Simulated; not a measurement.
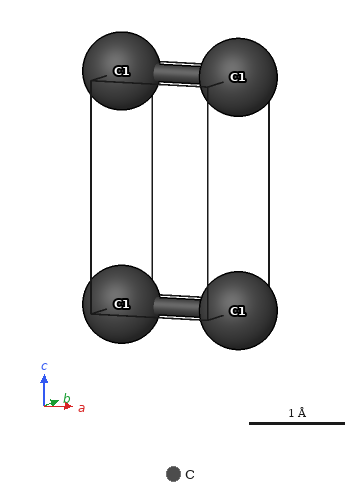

The structure (ball-and-stick view of the cell of the calculation, seen slightly off an axis; atoms are numbered from 1 in the order of the input). An atom can appear more than once, as a periodic image.

# Two runs on C

System: C (1 atom in the cell).
Method of run 1: DFT PBE, scalar-relativistic, plane waves, PAW, no spin polarisation.

The structure was made by a generator, so it may or may not be a known phase. Text and figures count atoms from 1; the logs count them from 0 in places.

Input, run 1:
```yaml
crystal:
  lattice:
    - [1.32888262, 0.0, 0.0]
    - [0.0, 1.68128486, 0.0]
    - [0.0, 0.0, 2.47766613]
  atoms:
    - { symbol: C, position: [0.0, 0.5, 0.0] }
basis:
  ecutwfc: 420
kpoints:
  mp_grid: { grid: [12, 10, 8] }
hamiltonian:
  xc: pbe
scf:
  occupations: { method: gaussian, width: 0.1 }
  lower_state_search: "off"
output:
  forces: true
  stress: true
  eigenvalues: true
```

Launched with:
```bash
dft run input.yaml --threads 1 --pin off --max-ram 2560MiB --backend cpu --events-out ev --progress --plain --runs-dir out
```

Hardware: 1 thread of Intel Xeon @ 2.50GHz (Skylake/Cascade Lake), 189 GiB of memory available, shared host.

Output, shortened to warnings, some set-up lines, iterations and results (run 1):
```
Basis set: ecut = 420 eV, 113 PW (Γ), exchange–correlation on 18×24×36 points (8 copies of the dense FFT grid, shifted against one another)
Symmetry: 8 space group operations
k-points: 210 of 960
Initial density: superposition of atomic densities (neutral atoms: chi_scale 0, normalization atom), corrected by the library's trained network
[...]
SCF iter   1: F=—  HF=-247.590019 eV  |F-HF|=—  |Δ(HF+E_count)|=         —  Δρ=3.14e-2  dr2=3.45e-2  ethr=1.77e-3  ⟨swp⟩=4.8  Hψ=10175  notcnv=0
SCF iter   2: F=—  HF=-247.581541 eV  |F-HF|=—  |Δ(HF+E_count)|=   8.48e-3  Δρ=1.71e-2  dr2=1.13e-2  ethr=8.62e-4  ⟨swp⟩=1.0  Hψ=2940  notcnv=0
SCF iter   3: F=—  HF=-247.577072 eV  |F-HF|=—  |Δ(HF+E_count)|=   4.47e-3  Δρ=1.43e-3  dr2=3.46e-5  ethr=2.83e-4  ⟨swp⟩=2.6  Hψ=2029  notcnv=0
SCF iter   4: F=—  HF=-247.577074 eV  |F-HF|=—  |Δ(HF+E_count)|=   2.62e-6  Δρ=2.50e-4  dr2=2.14e-6  ethr=8.64e-7  ⟨swp⟩=2.1  Hψ=1556  notcnv=0
SCF iter   5: F=-247.577074 eV  HF=-247.577074 eV  |F-HF|=1.90e-8  |Δ(HF+E_count)|=   9.06e-7  Δρ=4.00e-5  dr2=4.48e-8  ethr=5.35e-8  ⟨swp⟩=1.7  Hψ=1455  notcnv=0
SCF iter   6: F=-247.577074 eV  HF=-247.577074 eV  |F-HF|=1.05e-10  |Δ(HF+E_count)|=   1.14e-8  Δρ=2.36e-6  dr2=8.33e-11  ethr=1.12e-9  ⟨swp⟩=2.6  Hψ=4393  notcnv=0
SCF 1 converged in 6 iterations: F = -247.577074 eV  dr2 = 8.33e-11
SCF converged after 6 iterations
Free energy (F): -247.577074 eV
Harris-Foulkes:  -247.577074 eV  (|F-HF|=1.05e-10)
Internal energy: -247.574835 eV  (E = F + TS)
E sigma→0 (E₀):  -247.575954 eV
Entropy (-TS):   -0.002239 eV (-2.239 meV/atom)
Fermi energy:    14.385503 eV
--- Per-component energies (eV) ---
  E_band       = 16.565405
  E_kinetic    = 96.799152
  E_local      = -79.802428  (includes V_loc(G=0)·N_el)
  E_nonlocal   = 28.981226
  E_hartree    = 19.580325
  E_xc         = -49.614560
  E_vxc        = -61.629149  (∫ρ·V_xc dr)
  E_paw        = -99.479945  (= ΣΔE_a)
  E_vpaw       = -6.944067  (= ΣTr[D̂ρ^β])
  E_aug_tail   = 0.000008  (compensation charges beyond the density's cutoff)
  E_ewald      = -164.038613
  E_smearing   = -0.002239  (= −TS)
  E_closure    = -0.000000  (closes the sum)
  Σ components = -247.577074   (vs F -247.577074, Δ=0.00e0)
--- Forces (eV/Å), atoms counted from 1 ---
  atom   1  C      0.00000000     0.00000000    -0.00000000
  max |Σ_I F_I| component: 1.73e-31 eV/Å
--- Stress (GPa, compression-positive) ---
      134.870303      -0.000000       0.000000
       -0.000000     205.860300       0.000000
        0.000000       0.000000      63.018255
  P = ⅓ Tr σ = 134.5830 GPa (1345.830 kbar)
```

For run 2 the input was changed thus:
```diff
-    - { symbol: C, position: [0.0, 0.5, 0.0] }
+    - { symbol: C, position: [0.0, 0.5, 0.0], spin: 1.0 }
+  populations: true
+magnetization:
+  spin_polarized: true
```

Predict how the results change.

The energy is the same within 0.01 meV per atom. With spin allowed, the absolute moment of the cell comes to 0.00 μB. The SCF takes 16 iterations against 6. On the same kind of shared host run 2 took about 2.9 times as long. The two runs start from different initial densities, which also moves the count.

Output, shortened to warnings, some set-up lines, iterations and results (run 2):
```
WARN: the starting moments were not kept: the SCF closed with an absolute magnetisation of 1.4e-6 μB, where they sum to 1 μB in size (1 site). That is at most 0.1 of that sum. Measured as dr2_m measures the in/out step, that magnetisation stands 1.8e-12 eV from none, at or under the dr2_threshold of 1.0e-7 eV: it is no larger than a step whose dr2_m would equal this threshold. The system may hold …
Basis set: ecut = 420 eV, 113 PW (Γ), exchange–correlation on 18×24×36 points (8 copies of the dense FFT grid, shifted against one another)
Symmetry: 8 space group operations
k-points: 210 of 960
Initial density: superposition of atomic densities (chi_scale 0.1, normalization cell)
[...]
SCF iter   1: F=—  HF=-247.643179 eV  |F-HF|=—  |Δ(HF+E_count)|=         —  Δρ=1.26e-1 (↑7.78e-2 ↓1.26e-1)  dr2=9.88e-1  dr2_m=2.66e-1  M=0.316 μB ∫|m|=0.316 μB  β_m=0.30  …
SCF iter   2: F=—  HF=-247.616356 eV  |F-HF|=—  |Δ(HF+E_count)|=   2.68e-2  Δρ=9.62e-2 (↑6.00e-2 ↓9.62e-2)  dr2=5.65e-1  dr2_m=1.65e-1  M=0.246 μB ∫|m|=0.246 μB  β_m=0.30  …
SCF iter   3: F=—  HF=-247.452174 eV  |F-HF|=—  |Δ(HF+E_count)|=   1.64e-1  Δρ=4.48e-2 (↑4.48e-2 ↓4.48e-2)  dr2=6.32e-3  dr2_m=9.81e-2  M=0.200 μB ∫|m|=0.200 μB  β_m=0.30  …
SCF iter   4: F=—  HF=-247.500781 eV  |F-HF|=—  |Δ(HF+E_count)|=   4.86e-2  Δρ=3.58e-2 (↑3.55e-2 ↓3.58e-2)  dr2=2.98e-3  dr2_m=6.27e-2  M=0.161 μB ∫|m|=0.161 μB  β_m=0.30  …
SCF iter   5: F=—  HF=-247.532169 eV  |F-HF|=—  |Δ(HF+E_count)|=   3.14e-2  Δρ=2.78e-2 (↑2.75e-2 ↓2.78e-2)  dr2=6.68e-5  dr2_m=3.88e-2  M=0.135 μB ∫|m|=0.135 μB  β_m=0.30  …
[... 7 lines ...]
SCF iter  13: F=—  HF=-247.577073 eV  |F-HF|=—  |Δ(HF+E_count)|=   8.56e-6  Δρ=7.05e-5 (↑3.41e-5 ↓7.05e-5)  dr2=4.48e-8  dr2_m=1.33e-7  M=0.000 μB ∫|m|=0.000 μB  β_m=0.98  …
SCF iter  14: F=-247.577074 eV  HF=-247.577074 eV  |F-HF|=1.51e-9  |Δ(HF+E_count)|=   2.76e-7  Δρ=8.26e-6 (↑8.26e-6 ↓2.80e-6)  dr2=3.79e-9  dr2_m=5.77e-10  M=0.000 μB …
SCF iter  15: F=-247.577074 eV  HF=-247.577074 eV  |F-HF|=1.11e-10  |Δ(HF+E_count)|=  8.73e-11  Δρ=1.31e-6 (↑1.31e-6 ↓1.11e-6)  dr2=2.26e-10  dr2_m=2.55e-11  M=0.000 μB …
SCF iter  16: F=-247.577074 eV  HF=-247.577074 eV  |F-HF|=1.08e-12  |Δ(HF+E_count)|=  4.87e-11  Δρ=1.63e-7 (↑1.63e-7 ↓1.43e-7)  dr2=1.92e-13  dr2_m=1.14e-12  M=-0.000 μB …
SCF 1 converged in 16 iterations: F = -247.577074 eV  dr2 = 1.92e-13
SCF converged after 16 iterations
Magnetization: -0.0000 μB (2.0000 up, 2.0000 down)
Absolute magnetization: 0.0000 μB (∫|ρ↑−ρ↓|, with the PAW one-centre terms)
Spin contamination: 0.0000 ħ² per cell (⟨S²⟩ above its minimum at these occupations)
Per-site moments (μB) at R_I (Å): [(-6.435704635763293e-7, 0.54816408075)]
Free energy (F): -247.577074 eV
Harris-Foulkes:  -247.577074 eV  (|F-HF|=1.08e-12)
Internal energy: -247.574835 eV  (E = F + TS)
E sigma→0 (E₀):  -247.575954 eV
Entropy (-TS):   -0.002239 eV (-2.239 meV/atom)
Fermi energy:    14.385501 eV
--- Per-component energies (eV) ---
  E_band       = 16.565391
  E_kinetic    = 96.799154
  E_local      = -79.802435  (includes V_loc(G=0)·N_el)
  E_nonlocal   = 28.981231
  E_hartree    = 19.580326
  E_xc         = -49.614561
  E_vxc        = -61.629150  (∫ρ·V_xc dr)
  E_paw        = -99.479946  (= ΣΔE_a)
  E_vpaw       = -6.944066  (= ΣTr[D̂ρ^β])
  E_aug_tail   = 0.000008  (compensation charges beyond the density's cutoff)
  E_ewald      = -164.038613
  E_smearing   = -0.002239  (= −TS)
  E_closure    = -0.000000  (closes the sum)
  Σ components = -247.577074   (vs F -247.577074, Δ=0.00e0)
--- Forces (eV/Å), atoms counted from 1 ---
  atom   1  C      0.00000000     0.00000000    -0.00000000
  max |Σ_I F_I| component: 1.97e-31 eV/Å
--- Stress (GPa, compression-positive) ---
      134.870115      -0.000000       0.000000
       -0.000000     205.860409       0.000000
        0.000000       0.000000      63.018336
  P = ⅓ Tr σ = 134.5830 GPa (1345.830 kbar)
--- Löwdin populations: 1 site ---
  site symbol       q [e]    m [muB]
     0      C      3.9669    -0.0000
  spilling = 0.008269 (of n_electrons = 4.000000)
```

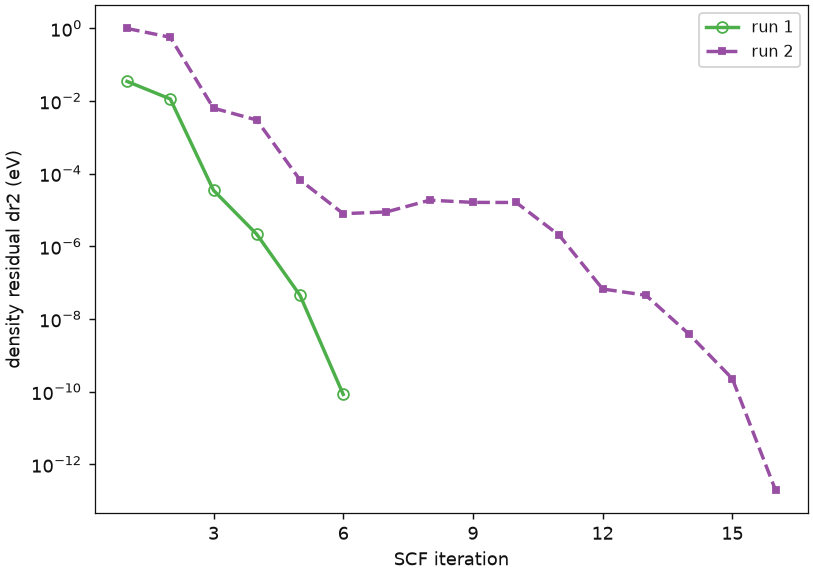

Convergence of the two runs: density residual dr2 against the SCF iteration. Run 1 takes 6 iterations in all, and run 2 takes 16.

The two runs side by side:

```tsv
quantity	run 1	run 2
outcome	converged	converged
free energy per atom (eV)	−247.5771	−247.5771
energy per atom, smearing taken to zero (eV)	−247.5760	−247.5760
gap on the mesh (eV)	0.00	0.00
pressure (GPa)	134.58	134.58
largest force (eV/Å)	0.000	0.000
SCF iterations	6	16
irreducible k-points	210	210
plane waves at Γ	113	113
net moment of the cell (μB)	–	0.00
absolute moment of the cell (μB)	–	0.00
wall time (shared host)	2.9 s	8.3 s
```

For run 2: Warnings: starting moments were lost or changed.
